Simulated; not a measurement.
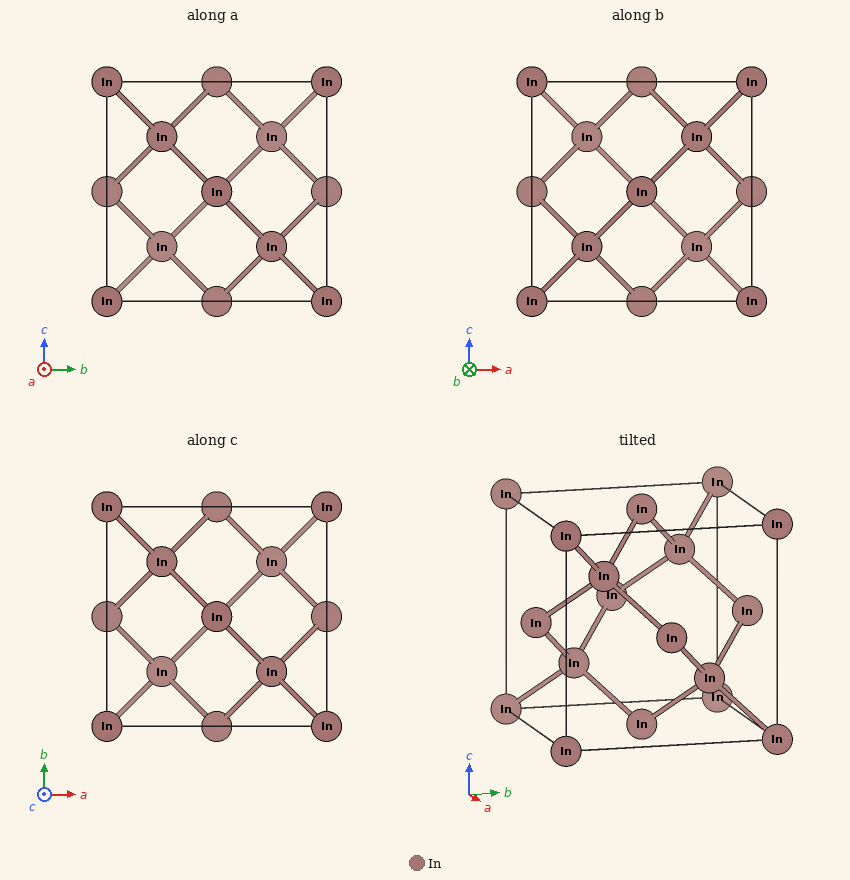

A ball-and-stick rendering, viewed along the a axis, along the b axis, along the c axis and slightly off an axis. The parallelepiped is the conventional unit cell.

Lattice parameters: a = 7.089 Å, b = 7.089 Å, c = 7.089 Å, α = 90.00°, β = 90.00°, γ = 90.00°.

Q: Give the atomic positions as a table of Wyckoff sites.

A: Space group Fd-3m:1 (No. 227).
```json
{"atom": "In", "site": "8a", "x": "0.2500", "y": "0.7500", "z": "0.7500"}
```

The initial geometry was a structure type filled with this element by a generator (whether the element takes this form wasn't checked). Earlier steps of the study may have refined or changed the cell and positions. It was run through an electronic-structure code as a DFT input.

Timing: the revPBE equation of state behind this (2 atoms in its input) took 1.5 s of wall time on 2 threads (processor not recorded). The program was a development build.
